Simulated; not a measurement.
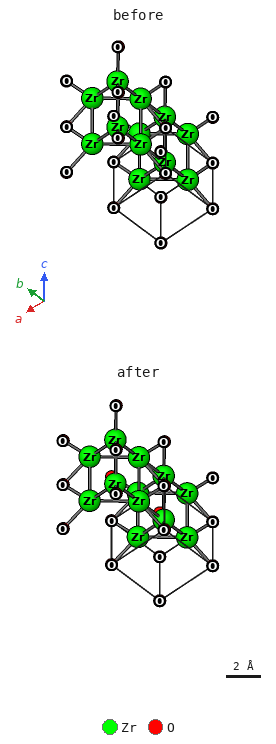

The structure of a crystal of Zr₃O (a generated structure, set up in P-6m2) (coarse preliminary run) before (top) and after (bottom) a relaxation, at one scale.

A ball-and-stick model of the cell of the calculation, repeated 1 × 2 × 2 with one cell outlined, seen from a free direction.

All numbers below come from DFT PBE, scalar-relativistic, plane waves, PAW. (plane-wave cutoff 420 eV; k-point mesh 3 × 3 × 6; occupations gaussian; smearing width 0.1 eV; no spin polarisation; cell and atoms relaxed; force threshold 0.04 eV/Å; at most 70 steps)

What changed between the two?

Answer. The largest moves relative to the cell, 0.006 Å, are those of Zr atoms. O stays in place. The volume changes by +0.7 %, with a = b 5.940 → 6.075 Å (+2.3 %), c 2.998 → 2.887 Å (−3.7 %). Among the contacts that change: Zr–Zr 2.998 → 2.887 Å, Zr–Zr 3.039 → 3.118 Å, Zr–Zr 2.901 → 2.957 Å. Bond angles that change, for instance: Zr–O–Zr 81.0° → 77.4°, Zr–O–Zr 82.4° → 85.0°. The space group stays P-6m2 (No. 187). The energy falls by 82.7 meV per cell of the calculation in 3 accepted moves (4 points after the start). Largest force component: 0.11 eV/Å at the start, 0.027 eV/Å at the end. The pressure goes from −0.16 to −0.03 GPa. The SCF was repeated once at an unchanged geometry on a basis and grid sized afresh for the cell, which shifted the energy by 1.9 meV per cell of the calculation at most.

The PBE cell relaxation behind this (4 atoms in its input) took 16 s of wall time on one thread of Arm Neoverse V2, with a peak memory of 0.32 GiB. The command was `dft run input.yaml --threads 1 --pin off --max-ram 2560MiB --backend cpu --events-out ev --progress --plain --runs-dir out`. The host was shared with other jobs. The program was a development build.
